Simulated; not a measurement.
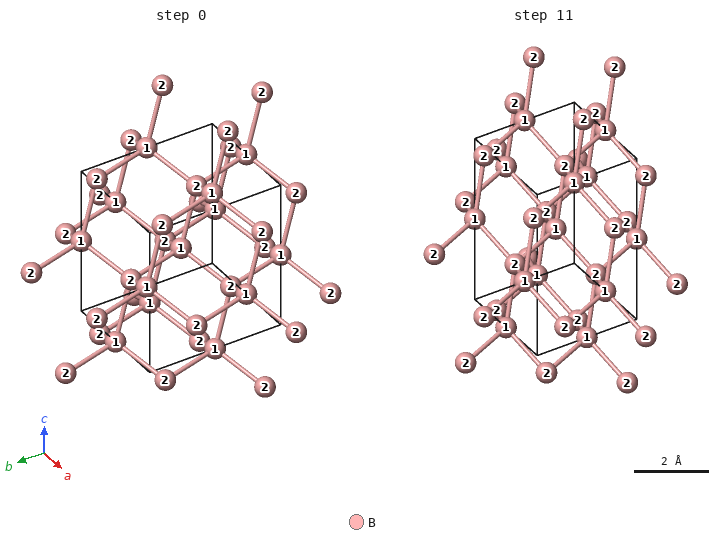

The structure of crystalline B (a generated structure, set up in Fddd) (coarse preliminary run) before (left) and after (right) a relaxation, at one scale.

The picture is a ball-and-stick view of the conventional cell (4 times the calculation's cell), seen from a free direction. Lengths and directions refer to the drawn axes.

Computed with DFT PBE, scalar-relativistic, plane waves, PAW.

The input:
```yaml
crystal:
  lattice:
    - [0.0, 2.11245404, 2.31521732]
    - [1.73280199, 0.0, 2.31521732]
    - [1.73280199, 2.11245404, 0.0]
  atoms:
    - { symbol: B, position: [0.5, 0.5, 0.5] }
    - { symbol: B, position: [0.75, 0.75, 0.75] }
basis:
  ecutwfc: 420
kpoints:
  mp_grid: { grid: [8, 8, 8] }
hamiltonian:
  xc: pbe
scf:
  occupations: { method: gaussian, width: 0.1 }
  lower_state_search: "off"
output:
  forces: true
  stress: true
  eigenvalues: true
relax:
  adjacent_minimum: "off"
  f_tol: 0.04
  max_steps: 70
  cell: { stress_tol: 0.4 }
```

Launched with:
```bash
dft run input.yaml --threads 1 --pin off --max-ram 2560MiB --backend cpu --events-out ev --progress --plain --runs-dir out
```

What changed between the two?

The atoms keep their places relative to the cell (all moves are under 0.005 Å). Cell: a 3.466 → 3.160 Å (−8.8 %), b 4.225 → 3.207 Å (−24.1 %), c 4.630 → 5.340 Å (+15.3 %). Volume −20.2 %. Near-neighbour distances that change, for instance: B1–B1 2.732 → 2.251 Å, B1–B2 1.791 → 1.746 Å. Among the angles between lasting bonds that change: B2–B1–B2 99.4° → 80.3°, B2–B1–B2 107.7° → 125.3°, B2–B1–B2 122.1° → 126.2°. The space group, which depends on the tolerance, stays Fddd (No. 70). After 9 accepted moves (11 points after the start) the energy has fallen by 542 meV per atom. All forces vanish by symmetry, so only the cell relaxes. Pressure: −9.85 GPa at the start and 0.00 GPa at the end. At 2 points the geometry stayed and the basis and grid were re-selected for the new cell (energy shift of 2.6 meV per atom at most each time). The run took 12 s on 1 thread of Arm Neoverse V1, with other jobs on the host, peak memory 0.27 GiB.
